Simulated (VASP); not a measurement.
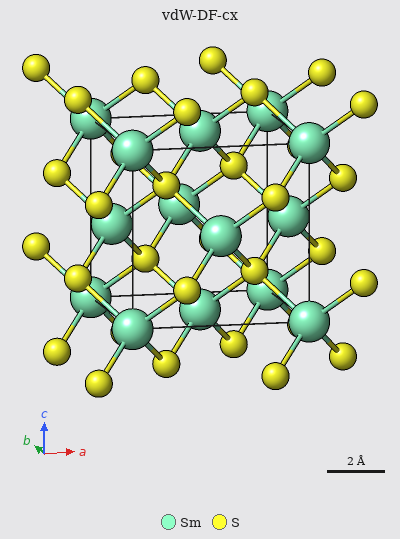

A crystal of SmS (a generated structure, set up in F-43m), relaxed (cell and atoms) with several functionals. The picture shows the result with vdW-DF-cx. The picture is a ball-and-stick view of the conventional cell (4 times the calculation's cell), seen slightly off an axis. Lengths and directions refer to the drawn axes.

Computed with VASP 6.6.1: VASP PAW PBE potentials, recommended. (plane-wave cutoff 600 eV; k-point mesh 5 × 5 × 5; occupations fermi-dirac; smearing width 0.05 eV; collinear spin)

```tsv
functional	volume (Å³/atom)	a (Å)
PBE	?	?
vdW-DF-cx	32.423	6.377
RPBE	35.642	6.582
PBEsol	31.999	6.350
revPBE	35.211	6.555
LDA	31.011	6.284
BLYP	36.215	6.617
rev-vdW-DF2	33.005	6.415
```

> Estimate the missing row from the others, and compare with the calculation.

With PBE the volume falls between rev-vdW-DF2 (33.005) and revPBE (35.211). The calculation gives 34.102 Å³/atom (a = 6.486 Å). In order of volume: LDA < PBEsol < vdW-DF-cx < rev-vdW-DF2 < PBE < revPBE < RPBE < BLYP; the spread is 16.8 %.

Cost: 8 timed runs behind this (inputs of 2 atoms) took 86 s to 10 min of wall time each (median 1.9 min), on one MPI rank of Intel Xeon 6975P-C (Granite Rapids). For example: RPBE cell relaxation, 86 s; vdW-DF-cx cell relaxation, 10 min. Each time covers all that its run computed. The hosts were shared with other jobs, which can slow a run.
